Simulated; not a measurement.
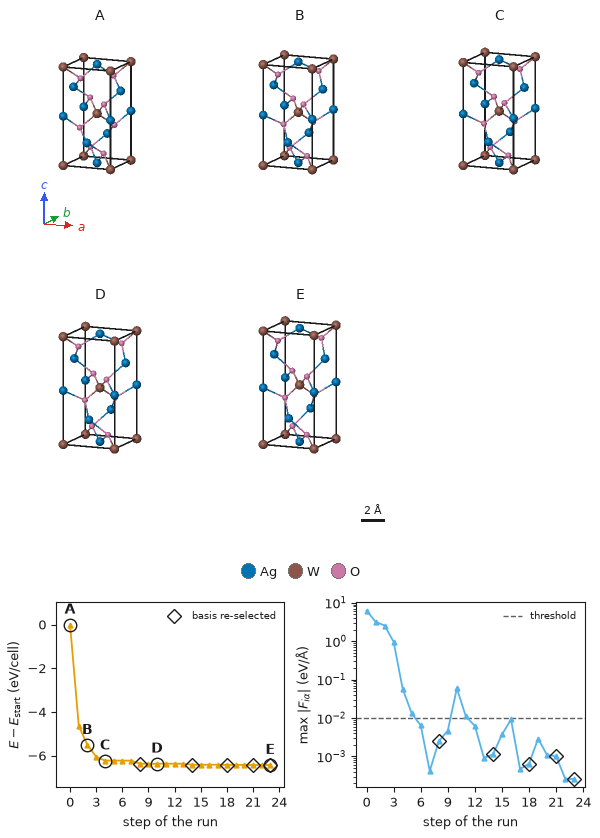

Frames of a relaxation of a crystal of Ag2WO4 (built on the Al2ZnS4-82 type type), marked on the history of the run. The picture is a ball-and-stick view of the conventional cell (2 times the calculation's cell), seen slightly off an axis. Lengths and directions refer to the drawn axes.

Theory: DFT, PBEsol, plane waves, PAW.

The input:
```yaml
crystal:
  lattice:
    - [-2.30682178, 2.30682178, 4.5030196]
    - [2.30682178, -2.30682178, 4.5030196]
    - [2.30682178, 2.30682178, -4.5030196]
  atoms:
    - { symbol: Ag, position: [0.5, 0.5, 0.0] }
    - { symbol: Ag, position: [0.25, 0.75, 0.5] }
    - { symbol: W, position: [0.0, 0.0, 0.0] }
    - { symbol: O, position: [0.12785701, 0.12738674, 0.51344322] }
    - { symbol: O, position: [0.61394352, 0.61441379, 0.48655678] }
    - { symbol: O, position: [0.38558621, 0.87214299, 0.99952973] }
    - { symbol: O, position: [0.87261326, 0.38605648, 0.00047027] }
kpoints:
  mp_grid: { grid: [6, 6, 6] }
hamiltonian:
  xc: pbesol
scf:
  occupations: { method: fermi_dirac, width: 0.03 }
relax:
  f_tol: 0.01
  cell: {}
  max_steps: 120
```

Launched with:
```bash
dft run input.yaml --threads 4 --pin off --max-ram 4608MiB --backend cpu --events-out ev --progress --plain --runs-dir out
```

Describe the path.

The largest moves relative to the cell, 0.48 Å, are those of O4, O5, O6 and O7. O5 goes along [2 1 1]. Ag and W stay in place. The drawn cell changes as follows: a = b 4.614 → 4.960 Å (+7.5 %), c 9.006 → 10.373 Å (+15.2 %); the volume changes by +33.1 %. Some distances before and after: Ag1–O4 1.968 → 2.297 Å, Ag2–O4 1.960 → 2.277 Å, W3–O4 2.039 → 1.791 Å. Among the angles between lasting bonds that change: O4–Ag2–O5 112.5° → 93.4°, O4–Ag1–O5 107.6° → 126.6°, Ag2–O4–W3 107.4° → 123.4°. The space group stays I-4 (No. 82). After 18 accepted moves (23 points after the start) the energy has fallen by 6.425 eV per cell of the calculation. Largest force component: 6.2 eV/Å at the start, 0.00026 eV/Å at the end. The pressure goes from 8.77 to 0.00 GPa. At 5 points the geometry stayed and the basis and grid were re-selected for the new cell (energy shift of 0.136 eV per cell of the calculation at most each time). The run took 110 s on 4 threads of Arm Neoverse V1, with other jobs on the host, peak memory 0.55 GiB. Energy changes below include the shifts from bases selected anew. From step 0 to 2: O atoms move most (0.40 Å), volume +10.1 %, energy −5.515 eV per cell of the calculation. From step 2 to 4: O atoms move most (0.03 Å), volume +7.5 %, energy −0.707 eV per cell of the calculation. From step 4 to 10: O atoms move most (0.14 Å), volume +8.9 %, energy −0.142 eV per cell of the calculation. From step 10 to 23: O atoms move most (0.09 Å), volume +3.2 %, energy −60.9 meV per cell of the calculation.
